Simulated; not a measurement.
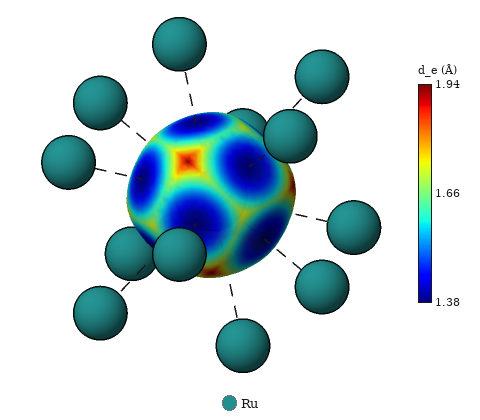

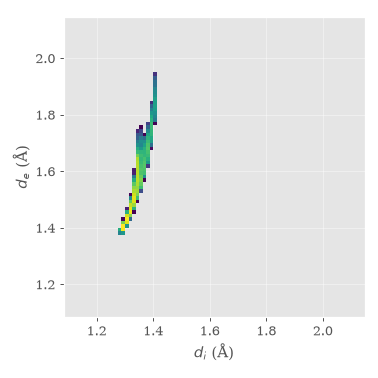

Hirshfeld surface computed for one Ru atom in Ru (Fm-3m, No. 225), coloured by d_e. Dashed lines lead to the closest neighbours outside. The second picture is its fingerprint plot, coloured by area on a logarithmic scale (dark little, yellow much).

The surface is where the fragment's share of the procrystal density (the sum of the densities of spherically averaged neutral Hartree-Fock atoms) equals one half. d_i and d_e are the distances from the surface to the nearest nucleus inside and outside. From Rb on the atoms have core potentials, so only their outer electrons count.

Source of the atomic positions: the input geometry of an electronic-structure calculation (not necessarily at equilibrium); the starting structure was generated, so it need not be a known form of this composition.

```
CELL_PARAMETERS angstrom
3.77980 0.00000 0.00000
0.00000 3.77980 0.00000
0.00000 0.00000 3.77980
ATOMIC_POSITIONS crystal
Ru 0.00000 0.00000 0.00000
Ru 0.00000 0.50000 0.50000
Ru 0.50000 0.00000 0.50000
Ru 0.50000 0.50000 0.00000
```

What is the shortest distance from the fragment to an atom outside it?

Ru–Ru, 2.67 Å.

How is the surface shared among contacts (nearest atom inside ··· nearest atom outside)?

Ru···Ru 100 %. The surface faces 12 neighbours with more than 2 % of its area each: 12 Ru.

Give the size and shape of the surface.

It encloses about 10.1 Å³, has an area of about 23 Å² and a globularity of 0.99 (1 for a sphere).

Where does the fingerprint reach closest to the origin?

The smallest d_i + d_e is about 2.7 Å, which belongs to the shortest contact, Ru···Ru at 2.67 Å; d_e runs from 1.38 to 1.94 Å.

Time and hardware: the PBE single point behind this took 0.52 s (wall time) on 4 threads (processor not recorded). The program was a development build.
